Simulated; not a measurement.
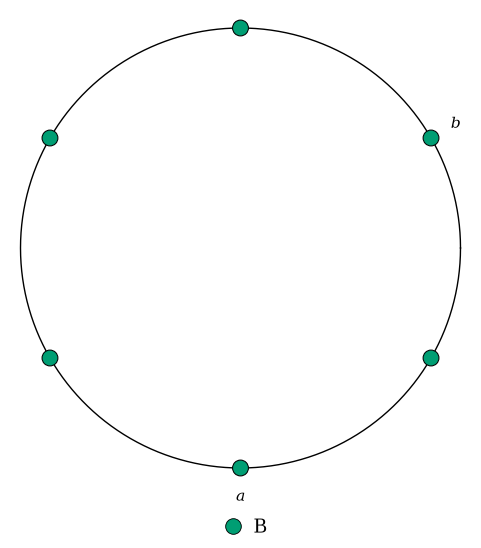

Directions from one boron atom at (1/3, 2/3, 1/4) to its bonded neighbours, in stereographic projection down c (filled: above the plane of the page or in it, open: below). Crystal: B, the geometry relaxed with the program, DFT, PBEsol, plane waves (420 eV) with PAW, scalar-relativistic; the starting structure was generated, so it need not be a known form of this composition. Geometry calculated from the standardised cell; symmetry tolerance 0.002 Å.

Neighbours are counted up to 1.95 Å for B.

```
CELL_PARAMETERS angstrom
1.70983 0.00000 0.00000
-0.85492 1.48076 0.00000
0.00000 0.00000 14.33705
ATOMIC_POSITIONS crystal
B 0.00000 0.00000 0.00000
B 0.00000 0.00000 0.50000
B 0.33333 0.66667 0.25000
B 0.66667 0.33333 0.75000
```

Question: How many neighbours are there, and at what angles?

Answer: 6: 6 B at 1.71 Å. Angles between bonds: 60° (6×), 120° (6×), 180° (3×).

Question: What is the site's symmetry in the crystal?

Answer: Point group -6m2 (D3h), order 12: one −6 axis, three twofold axes, four mirror planes. In P6_3/mmc, No. 194 this is Wyckoff position 2c.

The PBEsol relaxation behind this (4 atoms in its input) needed 29 s (wall time) on 2 threads (processor not recorded). The program was a development build.
